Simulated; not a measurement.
**Run report: AlGaN$_{2}$, band-structure calculation (part 2 of 2)**

The same run, continued: AlGaN$_{2}$ (4 atoms in the cell); DFT, HSE06, plane waves, PAW, no spin polarisation; cutoff 420 eV, 6×6×4 k-mesh, fixed occupations. The structure was built on a prototype by a generator; it need not be a known phase. The geometry comes from this level: r2SCAN.

Geometry of the input (Å; fractional positions):
```
3.1385  0.0000  0.0000
0.0000  3.1385  0.0000
0.0000  0.0000  4.4227
Al 0.0000  0.0000  0.0000
N  0.0000  0.5000  0.2391
Ga 0.5000  0.5000  0.5000
N  0.5000  0.0000  0.7609
```

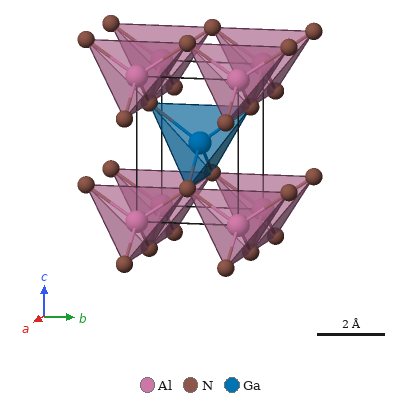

Fig. 1: The structure (polyhedral view of the cell of the calculation, seen slightly off an axis; polyhedra are completed across the faces of the cell).

What the program printed, continued
```
SCF iter   1: F=—  HF=-5093.052594 eV  |F-HF|=—  |Δ(HF+E_count)|=         —  Δρ=1.32e-2  dr2=3.12e-2  ethr=3.04e-6  ⟨swp⟩=7.8  Hψ=2961  notcnv=0
preconditioner: auto → none  [insulator: Δε(μ)=4.118 eV  Ē_g=19.166 eV  n_scr=14 (ndim 8)  ℏωp=28.7 eV  f_vac=0.000]
SCF iter   2: F=—  HF=-5093.037658 eV  |F-HF|=—  |Δ(HF+E_count)|=   1.49e-2  Δρ=3.60e-3  dr2=4.06e-3  ethr=3.04e-6  ⟨swp⟩=4.0  Hψ=2229  notcnv=0
SCF iter   3: F=—  HF=-5093.047772 eV  |F-HF|=—  |Δ(HF+E_count)|=   1.01e-2  Δρ=3.31e-3  dr2=1.92e-3  ethr=3.04e-6  ⟨swp⟩=4.0  Hψ=2066  notcnv=0
SCF iter   4: F=—  HF=-5093.047346 eV  |F-HF|=—  |Δ(HF+E_count)|=   4.26e-4  Δρ=1.05e-3  dr2=1.83e-4  ethr=3.04e-6  ⟨swp⟩=3.0  Hψ=1357  notcnv=0
SCF iter   5: F=—  HF=-5093.047492 eV  |F-HF|=—  |Δ(HF+E_count)|=   1.46e-4  Δρ=3.19e-4  dr2=2.82e-5  ethr=6.61e-7  ⟨swp⟩=3.3  Hψ=1320  notcnv=0
SCF iter   6: F=—  HF=-5093.047483 eV  |F-HF|=—  |Δ(HF+E_count)|=   8.74e-6  Δρ=8.96e-5  dr2=5.00e-6  ethr=1.04e-7  ⟨swp⟩=3.2  Hψ=1709  notcnv=0
iter 7 solved again at ethr=2.71e-10 eV; its pass at ethr=1.49e-8 eV (dr2=7.04e-8 eV) is discarded
SCF iter   7: F=-5093.047482 eV  HF=-5093.047482 eV  |F-HF|=6.43e-8  |Δ(HF+E_count)|=   1.34e-6  Δρ=2.00e-5  dr2=1.21e-6  ethr=2.71e-10  ⟨swp⟩=3.4  Hψ=2748  notcnv=0  defer=1
SCF 2 stopped early in 7 iterations: F = -5093.047482 eV  dr2 = 1.21e-6
  Residual-converged pass: ⟨swp⟩=3.0  Hψ=1269  notcnv=0  max |occ|·‖R‖ = 6.7e-6 eV (tolerance 6.7e-6 eV)  dr2=1.21e-6  dr2_onsite=8.37e-8  max |Δocc| = 0.0e0
  greatest PAW one-centre occupation: 0.996 electrons in one spin orbital (limit 2), on the Ga atom at site 2 (counted from 0), in its partial waves of l = 2
hybrid outer 1: dexx = +1.153e-2 eV, tail = 3.16e-5 eV
Exchange kernel: α = 0.2500, screened, ω = 0.2079 Å⁻¹, Wigner–Seitz truncation, v(0) = 1043.1660 eV·Å³, q-mesh 6×6×4, nearest image of the exchange supercell L = 17.69 Å, pair-density grid 15×15×24, without the augmentation charges, whose exchange is taken in its separable form by FFT convolution over the k-point mesh (sized by the pseudopotential files, 24×24×30 at the most), smooth part of the exact exchange by density-matrix convolution
Frozen-core exchange: fock
SCF iter   1: F=—  HF=-5093.047207 eV  |F-HF|=—  |Δ(HF+E_count)|=         —  Δρ=4.36e-5  dr2=5.00e-7  ethr=6.07e-7  ⟨swp⟩=3.1  Hψ=1324  notcnv=0
preconditioner: auto → none  [insulator: Δε(μ)=4.164 eV  Ē_g=19.055 eV  n_scr=14 (ndim 8)  ℏωp=28.7 eV  f_vac=0.000]
SCF iter   2: F=—  HF=-5093.047208 eV  |F-HF|=—  |Δ(HF+E_count)|=   1.01e-6  Δρ=1.75e-5  dr2=7.84e-8  ethr=1.61e-9  ⟨swp⟩=4.9  Hψ=2182  notcnv=0  defer=1
SCF iter   3: F=—  HF=-5093.047208 eV  |F-HF|=—  |Δ(HF+E_count)|=   1.57e-8  Δρ=6.83e-6  dr2=9.07e-9  ethr=2.25e-10  ⟨swp⟩=3.0  Hψ=1366  notcnv=0
SCF iter   4: F=-5093.047208 eV  HF=-5093.047208 eV  |F-HF|=7.14e-10  |Δ(HF+E_count)|=   2.04e-8  Δρ=2.22e-6  dr2=1.31e-9  ethr=3.04e-11  ⟨swp⟩=4.8  Hψ=1756  notcnv=0  defer=6
SCF 3 converged in 4 iterations: F = -5093.047208 eV  dr2 = 1.31e-9
  Residual-converged pass: ⟨swp⟩=3.0  Hψ=1358  notcnv=0  max |occ|·‖R‖ = 6.0e-7 eV (tolerance 6.3e-7 eV)  dr2=1.33e-9  dr2_onsite=1.93e-10  max |Δocc| = 0.0e0
hybrid outer 2: dexx = +4.657e-7 eV, tail = 1.58e-8 eV, Δε = 2.57e-3 eV (about 6.74e-5 eV left of the loop's levels), ΔF = 8.69e-4 eV/Å (tail 2.96e-4)
NSCF: frozen V_eff on 6 k-points
hybrid SCF converged: 2 outer / 11 inner (+2 warm-up), last move |dexx| = 4.66e-7 eV, tail = 1.58e-8 eV
Stability not checked: this state was not tested for a lower state beside it, because the functional holds exact exchange (a hybrid, or Hartree-Fock), whose exchange loop this test does not read (fock_operator; see scf.lower_state_search)
Free energy (F): -5093.047208 eV
Frozen-core exchange: fock
Harris-Foulkes:  -5093.047208 eV  (|F-HF|=7.14e-10)
Internal energy: -5093.047208 eV  (E = F + TS)
E sigma→0 (E₀):  -5093.047208 eV
Fermi energy:    7.561791 eV
--- Per-component energies (eV) ---
  E_band       = -50.170495
  E_kinetic    = 406.794978
  E_local      = -2469.617177  (includes V_loc(G=0)·N_el)
  E_nonlocal   = 529.054351
  E_hartree    = 1122.823772
  E_xc         = -186.218677
  E_vxc        = -194.154674  (∫ρ·V_xc dr)
  E_exx        = -79.930567  (= α·E_x^exact, valence–valence)
  E_paw        = -2682.558556  (= ΣΔE_a)
  E_vpaw       = -408.033044  (= ΣTr[D̂ρ^β])
  E_aug_tail   = 0.000121  (compensation charges beyond the density's cutoff)
  E_ewald      = -1733.418559
  E_core_change = 0.023105  (= ΣΔE_core)
  E_smearing   = -0.000000  (= −TS)
  E_closure    = 0.000001  (closes the sum)
  Σ components = -5093.047208   (vs F -5093.047208, Δ=9.09e-13)
--- Forces (eV/Å), atoms counted from 1 ---
  atom   1  Al    -0.00000000     0.00000000     0.00000000
  atom   2  N      0.00000000     0.00000000     0.02850443
  atom   3  Ga    -0.00000000     0.00000000     0.00000000
  atom   4  N      0.00000000     0.00000000    -0.02850443
  max |Σ_I F_I| component: 6.94e-18 eV/Å
--- Stress (GPa, compression-positive) ---
       -0.313131       0.000000      -0.000000
        0.000000      -0.313131       0.000000
       -0.000000       0.000000      -0.361095
  P = ⅓ Tr σ = -0.3291 GPa (-3.291 kbar)
--- Band table (eV; the first three rows and the last of 30) ---
  k-point 0: bands = ["-9.4347", "-8.4582", "-7.6223", "-7.6223", "-7.5528", "-7.4209", "-5.7057", "1.6048", "5.0382", "5.0382", "7.3532", "7.5618", "7.5618", "11.7263", "12.2924", "16.6697", "20.5395", "20.5395"]
  k-point 1: bands = ["-9.2056", "-8.4168", "-7.6254", "-7.6254", "-7.5453", "-7.4208", "-6.2890", "2.3432", "5.3230", "5.3230", "6.2064", "7.1536", "7.1536", "12.7498", "13.3223", "17.0182", "19.4317", "21.0096"]
  k-point 2: bands = ["-8.9360", "-8.2849", "-7.6285", "-7.6285", "-7.5128", "-7.4207", "-6.9911", "3.4861", "4.8210", "5.8456", "5.8456", "6.5121", "6.5121", "14.1434", "14.3730", "17.2335", "18.3651", "20.2511"]
  k-point 29: bands = ["-8.4396", "-8.4396", "-7.6010", "-7.4711", "-7.4327", "-5.4766", "-5.4766", "2.1136", "2.8162", "3.3439", "3.9567", "4.1600", "4.1600", "15.0945", "15.0945", "18.4015", "20.0193", "20.3499"]
```

File bands.tsv
```
# k_distance	band_0	band_1	band_2	band_3	band_4	band_5	band_6	band_7	band_8	band_9	band_10	band_11	band_12	band_13	band_14	band_15	band_16	band_17
# fermi_ev = 7.561791
# lock_threshold_ev = 1e-6
# [0, 0, 0] at k_distance = 0.000000
# [0, 0.5, 0] at k_distance = 1.000995
# [0.5, 0.5, 0] at k_distance = 2.001990
# [0, 0, 0.5] at k_distance = 3.585831
# [0, 0.5, 0.5] at k_distance = 4.586827
# [0.5, 0.5, 0.5] at k_distance = 5.587822
# levels_relative_to = fermi_ev
# free_energy_ev = -5093.047208
# largest_residual_norms_ev = 6.051e-4 6.067e-4 9.196e-4 7.441e-4 9.391e-4 6.274e-4 3.887e-4 3.373e-4 7.713e-4 7.722e-4 9.179e-4 9.185e-4 1.302e-3 5.222e-4 5.226e-4 1.305e-3 1.264e-3 1.267e-3
0.000000	-16.996449	-16.020017	-15.184097	-15.184097	-15.114585	-14.982670	-13.267489	-5.956949	-2.523638	-2.523638	-0.208635	0.000000	0.000000	4.164493	4.730655	9.107924	12.977662	12.977662
1.000995	-16.184585	-15.971715	-15.167995	-15.080074	-15.051610	-14.137093	-13.782975	-5.592803	-4.856332	-3.148283	-3.076534	-1.126125	-0.679803	8.634540	8.843850	9.536606	9.932664	11.954750
2.001990	-15.960713	-15.960713	-15.170346	-15.031900	-15.010797	-13.187100	-13.187100	-6.443174	-5.425669	-2.512761	-2.435996	-2.435996	-2.395042	4.487447	4.487447	7.924481	10.166530	14.582184
3.585831	-16.497755	-15.846675	-15.190244	-15.190244	-15.074601	-14.982536	-14.552890	-4.075702	-2.740765	-1.716228	-1.716228	-1.049683	-1.049683	6.581658	6.811225	9.671690	10.803309	12.689305
4.586827	-16.241594	-15.925251	-15.172473	-15.050972	-15.038368	-14.056219	-13.501429	-7.259283	-6.688312	-1.103618	-0.961086	-0.640115	-0.559212	6.744989	8.031314	10.909989	11.159529	11.830171
5.587822	-16.001433	-16.001433	-15.162809	-15.032858	-14.994477	-13.038401	-13.038401	-5.448207	-4.745568	-4.217927	-3.605119	-3.401746	-3.401746	7.532727	7.532727	10.839751	12.457516	12.788069
```

File rho_z.tsv
```
# z_ang	rho[e/angstrom^3]
# format = dft-planar-average/11
# lattice	3.138469212	0.000000000	0.000000000
# lattice	0.000000000	3.138469212	0.000000000
# lattice	0.000000000	0.000000000	4.422720718
# sites	4
# site	13	0.000000000	0.000000000	0.000000000
# site	7	0.000000000	1.569234606	1.057440496
# site	31	1.569234606	1.569234606	2.211360359
# site	7	1.569234606	0.000000000	3.365280223
0.000000	1.779155e-1
0.147424	1.911678e-1
0.294848	2.324681e-1
0.442272	3.033179e-1
0.589696	4.014959e-1
0.737120	5.065315e-1
0.884544	5.831652e-1
1.031968	6.129539e-1
1.179392	6.009231e-1
1.326816	5.537808e-1
1.474240	4.899988e-1
1.621664	4.610123e-1
1.769088	5.642627e-1
1.916512	9.319926e-1
2.063936	1.514927e0
2.211360	1.830884e0
2.358784	1.514927e0
2.506208	9.319926e-1
2.653632	5.642627e-1
2.801056	4.610123e-1
2.948480	4.899988e-1
3.095905	5.537808e-1
3.243329	6.009231e-1
3.390753	6.129539e-1
3.538177	5.831652e-1
3.685601	5.065315e-1
3.833025	4.014959e-1
3.980449	3.033179e-1
4.127873	2.324681e-1
4.275297	1.911678e-1
```

File v_z.tsv
```
# z_ang	v_es[eV]	v_tot[eV]
# format = dft-planar-average/11
# xc	hse06
# density_cutoff_ev	1680
# datasets	Al=:simpson_from_first_knot:soft:fock:shift=0	N=:simpson_from_first_knot:soft:fock:shift=0	Ga=:simpson_from_first_knot:soft:fock:shift=0
# lattice	3.138469212	0.000000000	0.000000000
# lattice	0.000000000	3.138469212	0.000000000
# lattice	0.000000000	0.000000000	4.422720718
# sites	4
# site	13	0.000000000	0.000000000	0.000000000
# site	7	0.000000000	1.569234606	1.057440496
# site	31	1.569234606	1.569234606	2.211360359
# site	7	1.569234606	0.000000000	3.365280223
0.000000	6.078387e0	-2.380648e0
0.147424	6.027448e0	-2.440758e0
0.294848	5.860462e0	-2.655864e0
0.442272	5.267036e0	-3.347927e0
0.589696	4.316497e0	-4.438390e0
0.737120	3.468664e0	-5.538010e0
0.884544	2.949239e0	-6.295423e0
1.031968	2.818129e0	-6.523986e0
1.179392	3.141921e0	-6.204867e0
1.326816	3.765137e0	-5.514067e0
1.474240	4.372897e0	-4.800570e0
1.621664	4.838060e0	-4.240662e0
1.769088	4.923773e0	-4.103149e0
1.916512	4.589537e0	-4.414194e0
2.063936	4.281146e0	-4.725598e0
2.211360	4.185139e0	-4.826253e0
2.358784	4.281146e0	-4.725598e0
2.506208	4.589537e0	-4.414194e0
2.653632	4.923773e0	-4.103149e0
2.801056	4.838060e0	-4.240662e0
2.948480	4.372897e0	-4.800570e0
3.095905	3.765137e0	-5.514067e0
3.243329	3.141921e0	-6.204867e0
3.390753	2.818129e0	-6.523986e0
3.538177	2.949239e0	-6.295423e0
3.685601	3.468664e0	-5.538010e0
3.833025	4.316497e0	-4.438390e0
3.980449	5.267036e0	-3.347927e0
4.127873	5.860462e0	-2.655864e0
4.275297	6.027448e0	-2.440758e0
```

Key numbers

| quantity | value |
| --- | --- |
| outcome | converged |
| space group (tolerance 0.01 Å) | P-4m2 (115) |
| electrons treated | 26 |
| free energy | −5093.0472 eV |
| Fermi energy | 7.562 eV |
| gap on the k-point mesh | 4.16 eV |
| pressure | −0.33 GPa |
| largest force (length of the vector) | 0.029 eV/Å |
| hardware | 2 threads of Arm Neoverse V2, 24 GiB of memory available, shared host |
| wall time | 44 s (CPU time 84 s) |
| peak memory | 1.3 GiB |

Notes

Warnings of the run: the exchange loop's threshold is looser than advised for the stress; the SCF threshold is looser than advised for the printed stress.
